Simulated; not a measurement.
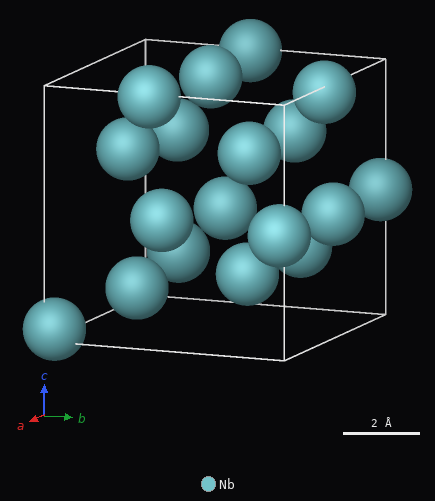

Starting frame of a dynamics run of a 16-atom cell of Nb. It starts from the last geometry of an earlier run, with fresh velocities. A spheres-only model of the simulation cell, seen slightly off an axis.

Level of theory: DFT r2SCAN-D3(BJ), scalar-relativistic, plane waves, PAW.

The input:
```yaml
crystal:
  lattice:
    - [6.914751, 0.0, 0.0]
    - [0.0, 6.914751, 0.0]
    - [0.0, 0.0, 6.914751]
  atoms:
    - { symbol: Nb, position: [-0.04296674, 0.02416456, 0.04196983] }
    - { symbol: Nb, position: [0.50043768, -0.04393863, -0.04273147] }
    - { symbol: Nb, position: [0.00559548, 0.43944943, -0.00882826] }
    - { symbol: Nb, position: [-0.00548726, -0.02316002, 0.48639796] }
    - { symbol: Nb, position: [0.22674682, 0.23306836, 0.23078563] }
    - { symbol: Nb, position: [0.51453511, 0.48880786, -0.01533781] }
    - { symbol: Nb, position: [0.49887656, -0.00764229, 0.48271978] }
    - { symbol: Nb, position: [0.72493134, 0.27010066, 0.17969433] }
    - { symbol: Nb, position: [-0.00792146, 0.48630734, 0.50902308] }
    - { symbol: Nb, position: [0.19506931, 0.72816921, 0.28228644] }
    - { symbol: Nb, position: [0.29860598, 0.25911113, 0.71999944] }
    - { symbol: Nb, position: [0.53918018, 0.55982407, 0.48041726] }
    - { symbol: Nb, position: [0.75309384, 0.74220012, 0.27510657] }
    - { symbol: Nb, position: [0.76515101, 0.24928496, 0.72927691] }
    - { symbol: Nb, position: [0.25849004, 0.73037317, 0.74483162] }
    - { symbol: Nb, position: [0.76841016, 0.75634532, 0.75164572] }
basis:
  ecutwfc: 500.0
kpoints:
  mp_grid: { grid: [2, 2, 2] }
hamiltonian:
  xc: r2scan
  dispersion: d3bj
scf:
  occupations: { method: fermi_dirac, width: 0.17 }
  lower_state_search: "off"
md:
  timestep: 3
  n_steps: 60
  ensemble: nvt_langevin
  temperature: 1600.0
  initial_velocities: maxwell_boltzmann
  seed: 822948
  friction: 0.02
  temperature_schedule:
    - { n_steps: 45, end_temperature: 300.0 }
    - { n_steps: 15, end_temperature: 300.0 }
```

Command:
```bash
dft run input.yaml --threads 4 --pin off --max-ram 10240MiB --backend cpu --events-out ev --progress --plain --runs-dir out
```

**What does the trajectory do?**

Under the programmed temperature the kinetic temperature goes from 1468 K (first eighth) to 577 K (last eighth), with a peak of 2013 K. That is well off the final set point of 300 K. The potential energy in the second half lies on average 176 meV per atom below the first frame. Root-mean-square distances from the starting positions over the second half, with the common drift of all atoms taken out: Nb 0.39 Å. The run lasts only 180 fs, too short to tell vibration from diffusion.

Along the run (each row but the first and the last is the mean over the interval that it begins):

```
time (fs)  potential energy (meV/atom)  T (K)
      0.0                          0.0   1500
     18.0                        -64.6   1587
     36.0                        -94.5   1823
     54.0                       -102.6   1530
     72.0                       -110.1   1190
     90.0                       -126.0    920
    108.0                       -145.0    711
    126.0                       -175.7    772
    144.0                       -203.5    672
    162.0                       -219.5    585
    180.0                       -222.6    531
```

The paths of the atoms:

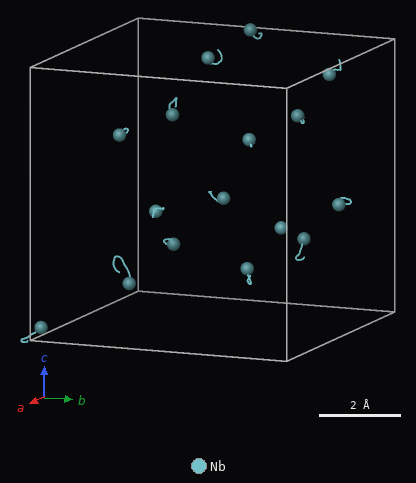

Limits of the set-up: the k-point mesh may be coarse for a cell with partly filled bands.

Cost: 32 min on 4 threads of Arm Neoverse N1, on a shared host, peak memory 2.2 GiB.
